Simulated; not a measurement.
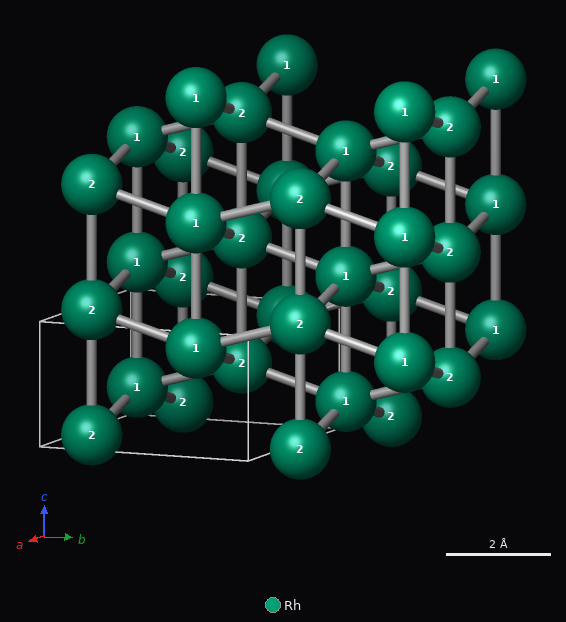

Fig. 1: The structure (ball-and-stick view of the cell 2 times as large as that of the calculation, set on its symmetry axes, repeated 1 × 2 × 3, seen slightly off an axis; atoms are numbered from 1 in the order of the input). An atom can appear more than once, as a periodic image.

# Rh: band-structure calculation

Rh (2 atoms in the cell), computed with DFT, PBE, PAW with the program's default frozen-core files, scalar-relativistic, no spin polarisation.

It belongs to a series of runs on one base structure; here: volume scaled by 0.75, PAW files. Figures and captions count atoms from 1; the log counts them from 0 in places.

## Log
```
Engine: dft, aarch64-unknown-linux-gnu
Pseudopotentials: kind: paw
Pseudopotential: Rh, paw, valence charge 17, recommended cutoff 420 eV (normal), Rh.paw
Functional definition: PBE
  parameter kappa = 0.804
  parameter beta = 0.06672455060314922
  exchange = pbe_x(kappa = kappa, mu = beta*pi^2/3)
  correlation = pbe_c(beta = beta)
Crystal: 2 atoms, lattice volume = 23.427 Å³
Basis set: ecut = 420 eV, 461 PW (Γ), exchange–correlation on 48×48×48 points (8 copies of the dense FFT grid, shifted against one another)
Bands: 21, of which v1, the nominal top of the filled ones, is band 17 counted from 1 (16 counted from 0)
Symmetry: 16 space group operations
Space group: I41/amd (ITA 141), of the structure as read, at distance tolerance 2.9e-5 Å
k-points: 480 of 5832
Non-local potential: Rh, projectors of the file, l = 0: 3, l = 1: 2, l = 2: 2, l = 3: 1
PAW form: soft (Blöchl's): semilocal exchange-correlation on the pseudo side does not see the compensation charge
PAW one-centre angular grid: Rh, 590 points (default); XC on 64 Gauss nodes
Initial density: superposition of atomic densities (neutral atoms: chi_scale 0, normalization atom), corrected by the library's trained network
Initial wavefunctions: pseudopotential atomic-orbital guess
Functional: x = pbe(κ = 0.804, μ = 0.2195149727645171), c = pbe(β = 0.06672455060314922)
SCF iter   1: F=—  HF=-12802.530114 eV  |F-HF|=—  |Δ(HF+E_count)|=         —  Δρ=1.43e-2  dr2=1.24e-2  ethr=1.77e-3  ⟨swp⟩=5.2  Hψ=42489  notcnv=0
preconditioner: auto → none  [metal: Δε(μ)=0.001 eV  Ē_g=9.098 eV  σ=0.080 eV  W_gap=0.00  n_scr=8 (ndim 8)  ℏωp=32.5 eV  f_vac=0.000  D(μ)=2.07/eV (n_scr^D=16)  sad-step TF]
SCF iter   2: F=—  HF=-12802.528508 eV  |F-HF|=—  |Δ(HF+E_count)|=   1.61e-3  Δρ=7.30e-3  dr2=3.44e-3  ethr=3.64e-5  ⟨swp⟩=1.8  Hψ=15374  notcnv=0
SCF iter   3: F=—  HF=-12802.527799 eV  |F-HF|=—  |Δ(HF+E_count)|=   7.09e-4  Δρ=7.33e-4  dr2=2.56e-5  ethr=1.01e-5  ⟨swp⟩=2.5  Hψ=17187  notcnv=0
SCF iter   4: F=—  HF=-12802.527809 eV  |F-HF|=—  |Δ(HF+E_count)|=   9.73e-6  Δρ=1.23e-4  dr2=1.74e-6  ethr=7.54e-8  ⟨swp⟩=2.5  Hψ=18724  notcnv=0
iter 5 did not close the SCF: its close was put off for the readings that it lacked (scf_convergence_deferred on its scf_iter line)
SCF iter   5: F=-12802.527808 eV  HF=-12802.527808 eV  |F-HF|=4.08e-8  |Δ(HF+E_count)|=   4.52e-7  Δρ=2.97e-5  dr2=7.45e-8  ethr=5.12e-9  ⟨swp⟩=2.9  Hψ=19239  notcnv=0
SCF iter   6: F=-12802.527808 eV  HF=-12802.527808 eV  |F-HF|=6.69e-10  |Δ(HF+E_count)|=   2.00e-8  Δρ=5.91e-6  dr2=2.64e-9  ethr=2.19e-10  ⟨swp⟩=5.7  Hψ=61812  notcnv=0
the search or the solves at the SCF's close seem to have found levels that the self-consistency loop had missed (the run counts 1). By its estimate they hold under 1e-12 electrons; where the run keeps them, the occupations were computed again with them
SCF 1 converged in 6 iterations: F = -12802.527808 eV  dr2 = 2.64e-9
  greatest PAW one-centre occupation: 1.000 electrons in one spin orbital (limit 2), on the Rh atom at site 1 (counted from 0), in its partial waves of l = 0
NSCF: frozen V_eff on 65 k-points
SCF converged after 6 iterations
Free energy (F): -12802.527808 eV
Harris-Foulkes:  -12802.527808 eV  (|F-HF|=6.69e-10)
Internal energy: -12802.484466 eV  (E = F + TS)
E sigma→0 (E₀):  -12802.506137 eV
Entropy (-TS):   -0.043342 eV (-21.671 meV/atom)
Fermi energy:    27.435381 eV
--- Per-component energies (eV) ---
  E_band       = -21.920910
  E_kinetic    = 1169.380933
  E_local      = -2853.344234  (includes V_loc(G=0)·N_el)
  E_nonlocal   = 717.084153
  E_hartree    = 1029.286522
  E_xc         = -450.024699
  E_vxc        = -565.666960  (∫ρ·V_xc dr)
  E_paw        = -7177.882655  (= ΣΔE_a)
  E_vpaw       = -547.951234  (= ΣTr[D̂ρ^β])
  E_aug_tail   = 0.001822  (compensation charges beyond the density's cutoff)
  E_ewald      = -5236.986308
  E_smearing   = -0.043342  (= −TS)
  E_closure    = 0.000000  (closes the sum)
  Σ components = -12802.527808   (vs F -12802.527808, Δ=0.00e0)
--- Forces (eV/Å), atoms counted from 1 ---
  atom   1  Rh    -0.00000000     0.00000000    -0.00000000
  atom   2  Rh     0.00000000    -0.00000000     0.00000000
  max |Σ_I F_I| component: 1.39e-17 eV/Å
--- Stress (GPa, compression-positive) ---
      119.355759      -0.000000      -0.000000
       -0.000000     119.355759      -0.000000
       -0.000000       0.000000     119.240963
  P = ⅓ Tr σ = 119.3175 GPa (1193.175 kbar)
--- Band table (eV; the first three rows and the last of 480) ---
  k-point 0: bands = ["-52.0447", "-51.4648", "-20.5463", "-20.5463", "-19.1236", "-19.0977", "-18.9882", "-18.9882", "18.4119", "18.7909", "20.3391", "21.5439", "22.1134", "26.0117", "26.0117", "26.0895", "26.0895", "28.9449", "30.4910", "35.2460", "35.2460"]
  k-point 1: bands = ["-52.0403", "-51.4692", "-20.5369", "-20.5367", "-19.1439", "-19.0962", "-19.0026", "-18.9804", "18.4775", "18.8450", "20.3750", "21.5178", "22.0834", "26.0117", "26.0504", "26.1214", "26.1298", "28.8826", "30.2570", "35.0191", "35.5323"]
  k-point 2: bands = ["-52.0272", "-51.4823", "-20.5089", "-20.5080", "-19.1950", "-19.0919", "-19.0450", "-18.9661", "18.6706", "19.0053", "20.4825", "21.4456", "22.0029", "26.0031", "26.1582", "26.2142", "26.2388", "28.7019", "29.6924", "34.3863", "36.2578"]
  k-point 479: bands = ["-51.7492", "-51.7492", "-20.8319", "-20.8319", "-19.1200", "-19.1200", "-18.8007", "-18.8007", "20.7716", "20.7716", "22.1122", "22.1122", "25.4308", "25.4308", "26.3518", "26.3518", "26.5972", "26.5972", "27.3419", "27.3419", "37.1649"]
--- Löwdin populations: 2 sites ---
  site symbol       q [e]
     0     Rh     16.9121
     1     Rh     16.9121
  spilling = 0.005168 (of n_electrons = 34.000000)
```

## File dos.tsv
```
# E-E_F[eV]	g_bin_mean(E)[states/eV]	N(E)
# format = dft-dos/2
# fermi_ev = 27.435381
# fermi_mp_grid = 18 18 18
# fermi_mp_shift = 0 0 0
# tetrahedron_fermi_ev = 27.452889
# g_bin_mean(E): the states in a bin one row spacing wide, centred on E, divided by that spacing. States that the method places at a single energy (under output.dos.method: tetrahedron, those of a tetrahedron whose four corners have one energy) are counted whole in the row whose bin holds that energy (on the edge of two bins, in the lower row). The sum of g_bin_mean over a run of rows, times the row spacing, is the number of states from half a spacing under the first of them to half a spacing over the last (a plain sum, not the trapezoid rule).
-14.000000	0.000000e0	1.600000e1
-13.800000	0.000000e0	1.600000e1
-13.600000	0.000000e0	1.600000e1
-13.400000	0.000000e0	1.600000e1
-13.200000	0.000000e0	1.600000e1
-13.000000	0.000000e0	1.600000e1
-12.800000	0.000000e0	1.600000e1
-12.600000	0.000000e0	1.600000e1
-12.400000	0.000000e0	1.600000e1
-12.200000	0.000000e0	1.600000e1
-12.000000	0.000000e0	1.600000e1
-11.800000	0.000000e0	1.600000e1
-11.600000	0.000000e0	1.600000e1
-11.400000	0.000000e0	1.600000e1
-11.200000	0.000000e0	1.600000e1
-11.000000	0.000000e0	1.600000e1
-10.800000	0.000000e0	1.600000e1
-10.600000	0.000000e0	1.600000e1
-10.400000	0.000000e0	1.600000e1
-10.200000	0.000000e0	1.600000e1
-10.000000	0.000000e0	1.600000e1
-9.800000	0.000000e0	1.600000e1
-9.600000	0.000000e0	1.600000e1
-9.400000	0.000000e0	1.600000e1
-9.200000	0.000000e0	1.600000e1
-9.000000	9.061902e-3	1.600002e1
-8.800000	4.520310e-2	1.600561e1
-8.600000	9.618368e-2	1.601756e1
-8.400000	1.830899e-1	1.604697e1
-8.200000	2.460202e-1	1.608968e1
-8.000000	3.159629e-1	1.614565e1
-7.800000	7.476508e-1	1.621659e1
-7.600000	1.658685e0	1.648171e1
-7.400000	2.382550e0	1.685984e1
-7.200000	2.792560e0	1.742651e1
-7.000000	2.815212e0	1.796650e1
-6.800000	2.730184e0	1.853384e1
-6.600000	2.715057e0	1.908385e1
-6.400000	2.514128e0	1.960670e1
-6.200000	2.482073e0	2.011033e1
-6.000000	2.647220e0	2.059305e1
-5.800000	2.883995e0	2.115450e1
-5.600000	2.870270e0	2.172766e1
-5.400000	3.408408e0	2.233380e1
-5.200000	4.400111e0	2.320261e1
-5.000000	2.493778e0	2.387445e1
-4.800000	1.507945e0	2.425733e1
-4.600000	1.366773e0	2.452108e1
-4.400000	1.629016e0	2.482076e1
-4.200000	1.485412e0	2.514722e1
-4.000000	1.285371e0	2.541397e1
-3.800000	1.214272e0	2.566384e1
-3.600000	1.463002e0	2.591479e1
-3.400000	2.432202e0	2.629633e1
-3.200000	2.147414e0	2.679663e1
-3.000000	1.747830e0	2.717358e1
-2.800000	1.704000e0	2.751171e1
-2.600000	1.868823e0	2.787069e1
-2.400000	1.789021e0	2.823618e1
-2.200000	2.032295e0	2.861062e1
-2.000000	1.875557e0	2.900609e1
-1.800000	2.259636e0	2.941170e1
-1.600000	3.045966e0	2.992565e1
-1.400000	2.709010e0	3.054044e1
-1.200000	2.785594e0	3.106539e1
-1.000000	3.615229e0	3.171492e1
-0.800000	2.903055e0	3.240357e1
-0.600000	2.243889e0	3.289256e1
-0.400000	1.788744e0	3.330090e1
-0.200000	1.527962e0	3.361827e1
0.000000	2.122097e0	3.396181e1
0.200000	2.216028e0	3.444372e1
0.400000	1.888980e0	3.483078e1
0.600000	1.751935e0	3.519634e1
0.800000	1.578572e0	3.552898e1
1.000000	1.490873e0	3.583614e1
1.200000	1.372428e0	3.612182e1
1.400000	1.279876e0	3.638799e1
1.600000	1.261773e0	3.663784e1
1.800000	1.258421e0	3.689408e1
2.000000	8.596188e-1	3.710366e1
2.200000	8.726092e-1	3.728010e1
2.400000	7.320883e-1	3.744506e1
2.600000	5.476714e-1	3.756745e1
2.800000	4.752934e-1	3.766833e1
3.000000	4.416530e-1	3.775939e1
3.200000	4.415508e-1	3.784701e1
3.400000	4.560702e-1	3.793649e1
3.600000	4.831530e-1	3.802985e1
3.800000	5.470148e-1	3.813509e1
4.000000	4.549127e-1	3.823488e1
4.200000	4.028849e-1	3.832144e1
4.400000	3.610401e-1	3.839688e1
4.600000	3.408992e-1	3.846695e1
4.800000	3.219474e-1	3.853320e1
5.000000	3.077986e-1	3.859602e1
5.200000	2.979723e-1	3.865653e1
5.400000	2.900306e-1	3.871533e1
5.600000	2.815192e-1	3.877260e1
5.800000	2.759115e-1	3.882809e1
6.000000	2.723627e-1	3.888295e1
6.200000	2.694397e-1	3.893703e1
6.400000	2.697744e-1	3.899099e1
6.600000	2.684719e-1	3.904481e1
6.800000	2.668434e-1	3.909832e1
7.000000	2.682220e-1	3.915169e1
7.200000	2.717479e-1	3.920579e1
7.400000	2.750695e-1	3.926053e1
7.600000	2.812412e-1	3.931565e1
7.800000	2.872212e-1	3.937282e1
8.000000	3.079831e-1	3.943210e1
```

## File populations.tsv
```
# site	symbol	l	j	q
# orbitals = lowdin
# n_electrons = 34.000000
# spilling = 0.005168
0	Rh	0_4S	-	1.979427
0	Rh	0_5S	-	0.730034
0	Rh	1_4P	-	5.986287
0	Rh	2_4D	-	8.216393
1	Rh	0_4S	-	1.979427
1	Rh	0_5S	-	0.730034
1	Rh	1_4P	-	5.986287
1	Rh	2_4D	-	8.216393
```

## File rho_z.tsv
```
# z_ang	rho[e/angstrom^3]
# format = dft-planar-average/11
# lattice	-2.191005022	2.191005022	1.220012845
# lattice	2.191005022	-2.191005022	1.220012845
# lattice	2.191005022	2.191005022	-1.220012845
# sites	2
# site	45	-0.000000000	-1.095502511	-0.305003211
# site	45	0.000000000	1.095502511	0.305003211
0.000000	7.532951e-1
0.138753	8.493990e-1
0.277507	1.102139e0
0.416260	1.443640e0
0.555013	1.794250e0
0.693767	2.060967e0
0.832520	2.161940e0
0.971274	2.060967e0
1.110027	1.794250e0
1.248780	1.443640e0
1.387534	1.102139e0
1.526287	8.493990e-1
1.665040	7.532951e-1
1.803794	8.493990e-1
1.942547	1.102139e0
2.081300	1.443640e0
2.220054	1.794250e0
2.358807	2.060967e0
2.497561	2.161940e0
2.636314	2.060967e0
2.775067	1.794250e0
2.913821	1.443640e0
3.052574	1.102139e0
3.191327	8.493990e-1
```

## File v_z.tsv
```
# z_ang	v_es[eV]	v_tot[eV]
# format = dft-planar-average/11
# xc	pbe
# density_cutoff_ev	1680
# datasets	Rh=:simpson_from_first_knot:soft
# lattice	-2.191005022	2.191005022	1.220012845
# lattice	2.191005022	-2.191005022	1.220012845
# lattice	2.191005022	2.191005022	-1.220012845
# sites	2
# site	45	-0.000000000	-1.095502511	-0.305003211
# site	45	0.000000000	1.095502511	0.305003211
0.000000	1.702775e1	3.436052e0
0.138753	1.602297e1	2.271672e0
0.277507	1.345219e1	-7.288348e-1
0.416260	1.038541e1	-4.360679e0
0.555013	7.736698e0	-7.534476e0
0.693767	5.985406e0	-9.639676e0
0.832520	5.379159e0	-1.036970e1
0.971274	5.985406e0	-9.639676e0
1.110027	7.736698e0	-7.534476e0
1.248780	1.038541e1	-4.360679e0
1.387534	1.345219e1	-7.288348e-1
1.526287	1.602297e1	2.271672e0
1.665040	1.702775e1	3.436052e0
1.803794	1.602297e1	2.271672e0
1.942547	1.345219e1	-7.288348e-1
2.081300	1.038541e1	-4.360679e0
2.220054	7.736698e0	-7.534476e0
2.358807	5.985406e0	-9.639676e0
2.497561	5.379159e0	-1.036970e1
2.636314	5.985406e0	-9.639676e0
2.775067	7.736698e0	-7.534476e0
2.913821	1.038541e1	-4.360679e0
3.052574	1.345219e1	-7.288348e-1
3.191327	1.602297e1	2.271672e0
```

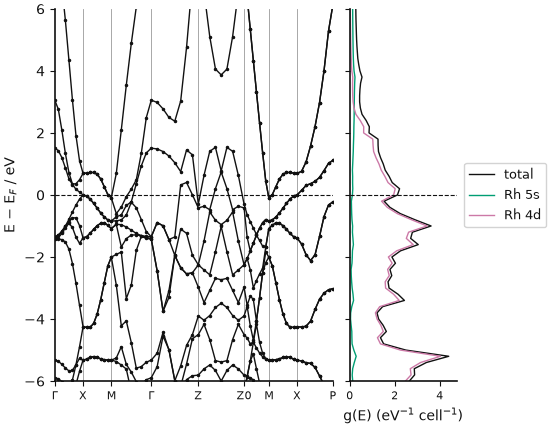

Fig. 2: Band structure along Γ–X–M–Γ–Z–Z0–M–X–P and density of states (projected on Löwdin-orthogonalised atomic shells), with energies from the Fermi level. Bands cross the Fermi level: a metal at this level of theory.

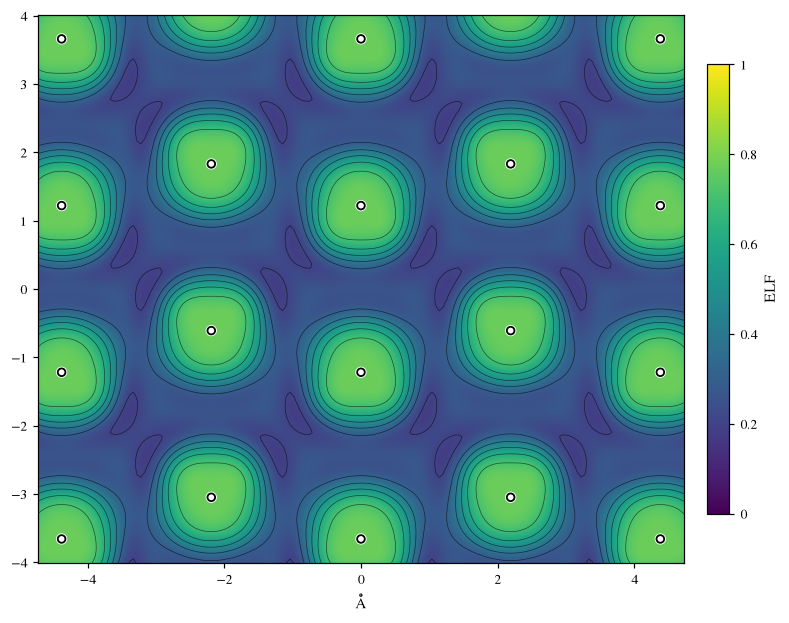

Fig. 3: ELF on the (100) plane of the conventional cell. Circles mark the nuclei in the plane (Rh). Rh–Rh (2.27 Å): the ELF is about 0.25 at the midpoint (no shared electron pair). Rh–Rh (2.44 Å): the ELF is about 0.25 at the midpoint; no localised pair between them. The strong features right at Rh lie inside the PAW spheres (semicore, d or f shells) and say nothing about bonding. The fields are those of the smooth PAW valence density.

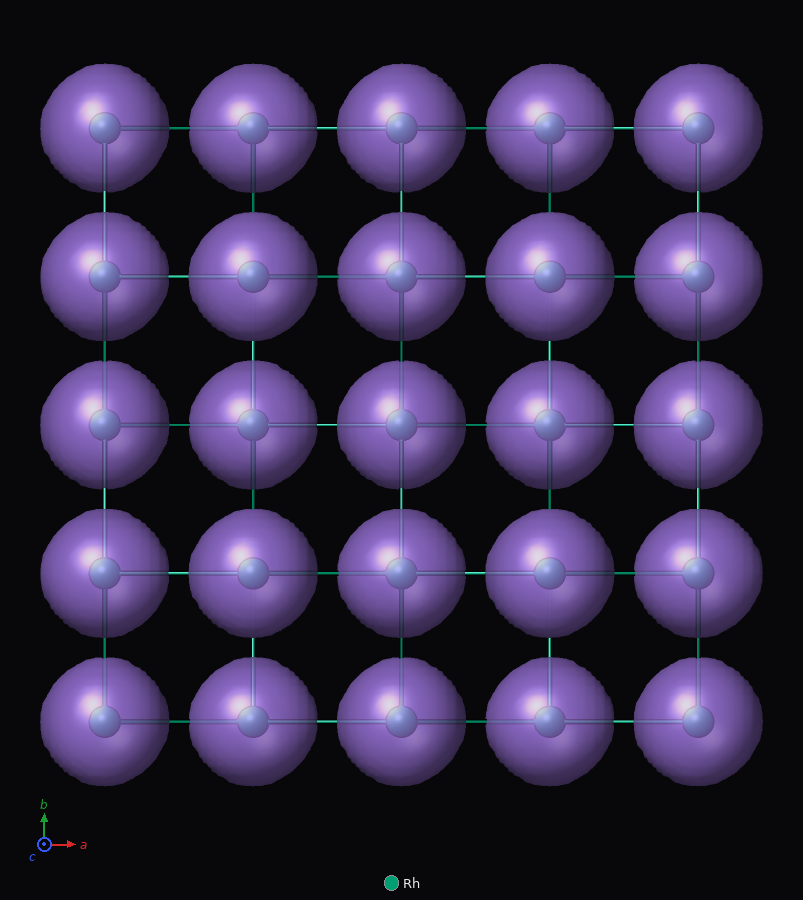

Fig. 4: Isosurface of the valence charge density (pseudo) at 1 e/Å³ (purple), seen along the c axis. Sticks mark near contacts. The outline is the cell set on symmetry axes. At this value the density breaks into separate islands; it holds about 75 % of the electrons treated as valence (semicore included). It is pinched off along the Rh–Rh (2.27 Å) and Rh–Rh (2.44 Å) contacts. On the grid the lowest density along these lines, outside the cores, is 0.81 e/Å³ (Rh–Rh, 2.27 Å) and 0.57 e/Å³ (Rh–Rh, 2.44 Å).

This output came from the following input.

## Input file
```yaml
crystal:
  lattice:
    - [-2.1910050223, 2.1910050223, 1.2200128449]
    - [2.1910050223, -2.1910050223, 1.2200128449]
    - [2.1910050223, 2.1910050223, -1.2200128449]
  atoms:
    - { symbol: Rh, position: [-0.375, -0.125, -0.25] }
    - { symbol: Rh, position: [0.375, 0.125, 0.25] }
kpoints:
  mp_grid: { grid: [18, 18, 18] }
  band_path:
    path:
      - [0.0, 0.0, 0.0]
      - [0.0, 0.0, 0.5]
      - [-0.5, 0.5, 0.5]
      - [0.0, 0.0, 0.0]
      - [0.3275143427, 0.3275143427, -0.3275143427]
      - [-0.3275143427, 0.6724856573, 0.3275143427]
      - [-0.5, 0.5, 0.5]
      - [0.0, 0.0, 0.5]
      - [0.25, 0.25, 0.25]
    npoints: 8
scf:
  occupations: { method: fermi_dirac, width: 0.08 }
hamiltonian:
  xc: pbe
  pseudopotentials: { kind: paw }
output:
  forces: true
  stress: true
  eigenvalues: true
  populations: true
  dos: { projected: true, de: 0.2, e_range: [-14, 8] }
  write_density: true
  write_potential: true
  elf: true
  volumetric_format: npy
```

Launch command:
```bash
dft run input.yaml --threads 1 --pin off --max-ram 2048MiB --backend cpu --events-out ev --progress --plain --runs-dir out
```

## Summary

| quantity | value |
| --- | --- |
| outcome | converged |
| space group (tolerance 0.01 Å) | I4₁/amd (141) |
| electrons treated | 34 |
| free energy | −12802.5278 eV |
| Fermi energy | 27.435 eV |
| pressure | 119.32 GPa |
| electronic character | metal |
| largest force (length of the vector) | under 0.001 eV/Å |
| hardware | 1 thread of Arm Neoverse V1, 24 GiB of memory available, shared host |
| wall time | 20 s |
| peak memory | 0.43 GiB |

## Notes

The cell is under a pressure of 119 GPa at this level, so it is not at its volume of zero pressure.
